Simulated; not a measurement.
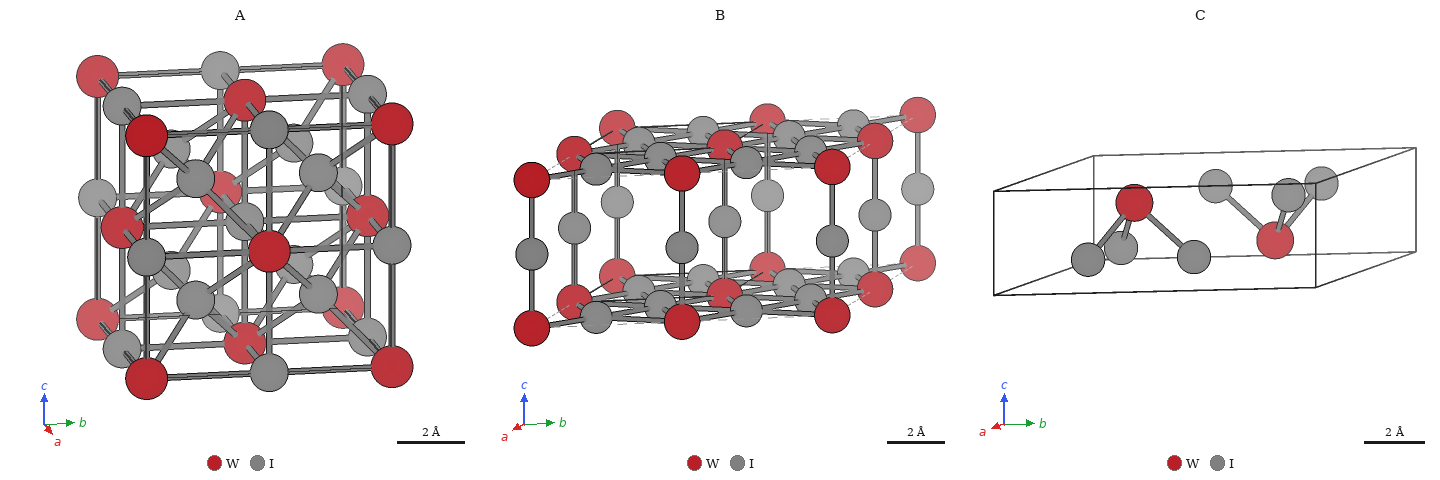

Three structures of WI3, each relaxed to rest (conventional cells in solid outline, small ones repeated, each panel with its own scale). Method: DFT PBE, scalar-relativistic, plane waves, PAW, without spin polarisation.

**Name the structure in each panel.**

A: D0₃ (BiF₃ or Fe₃Al type), Fm-3m; B: 4 atoms a cell on a primitive hexagonal lattice, P6/mmm; C: 8 atoms a cell on a primitive hexagonal lattice, P6_3/mmc.

**Rank them by energy, lowest first.**

C, then B (+451 meV/atom) and A (+1156 meV/atom), energies at zero smearing.

**Collect the results in a table.**

| panel | structure | E − E(lowest) (meV/atom) | volume (Å³/atom) | gap (eV) |
| --- | --- | --- | --- | --- |
| C | P6_3/mmc | 0 | 47.8 | metal |
| B | P6/mmm | 451 | 33.9 | metal |
| A | Fm-3m | 1156 | 26.2 | metal |

Some of these may be structure types tried for this composition rather than known phases, and the most stable form need not be among them. Gaps are taken on the k-mesh, the band path or extra points of each run.

Run times: 3 timed runs behind this (PBE cell relaxation; inputs of 4 to 8 atoms) took 59 s to 11 min of wall time each, on one thread of Arm Neoverse V2 or Intel Xeon 6975P-C (Granite Rapids). The hosts were shared, and the program was a development build.
